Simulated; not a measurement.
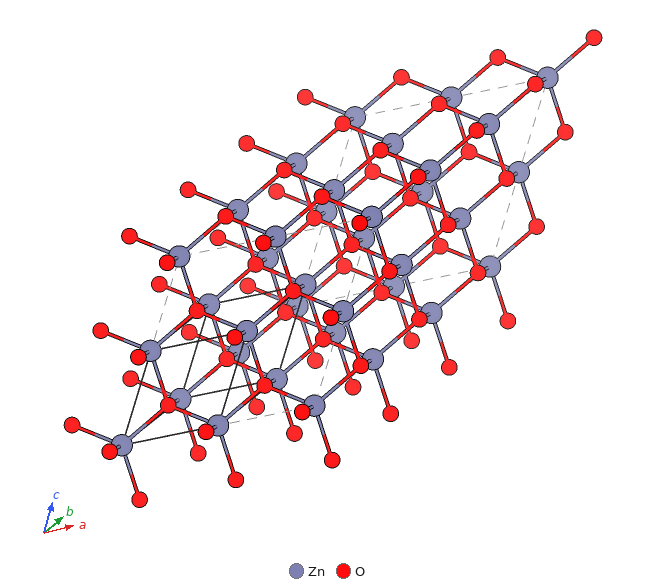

The image is a ball-and-stick drawing of a crystal, viewed from a general direction. 2×3×2 cells are drawn; the solid outline is the simulation cell. Some neighbours outside the box are added.

Full input:
```yaml
crystal:
  lattice:
    - [-0.0227639383, 2.2763938311, 2.2763938311]
    - [2.2763938311, -0.0227639383, 2.2763938311]
    - [2.2536298928, 2.2536298928, 0.0]
  atoms:
    - { symbol: Zn, position: [-0.0023684949, -0.0023684949, 0.0023684949] }
    - { symbol: O, position: [0.2523684949, 0.2523684949, 0.2476315051] }
kpoints:
  mp_grid: { grid: [10, 10, 10] }
  band_path:
    path:
      - [0.0, 0.0, 0.0]
      - [-0.5, -0.5, 0.0]
      - [-0.375, -0.375, 0.25]
      - [-0.375, 0.0, 0.375]
      - [0.0, 0.0, 0.5]
      - [-0.5, -0.25, 0.25]
    npoints: 1
hamiltonian:
  xc: r2scan
scf:
  occupations: { method: fixed }
  n_extra_bands: 4
output:
  forces: true
  stress: true
  eigenvalues: true
```

Results below were computed with DFT, r2SCAN, plane waves, PAW; the settings were cutoff 500 eV, the zone sampled with 10×10×10 points, no spin polarisation.

### How large a gap does the method give, if there is one?

A semiconductor at this level, with a gap of 1.11 eV, direct.

### State the hydrostatic pressure.

The computed pressure is 0.0 GPa, close to zero. The stress isn't hydrostatic: its largest component is 1.3 GPa in size.

Provenance: a structure type filled with these elements by a generator (whether the compound takes this form wasn't checked). The cell was then strained or its atoms displaced on purpose. The program was used for an electronic-structure calculation on it.

Cost: the r2SCAN single point behind this (2 atoms in its input) needed 8.1 s of wall time on 2 threads (processor not recorded). The program was a development build.
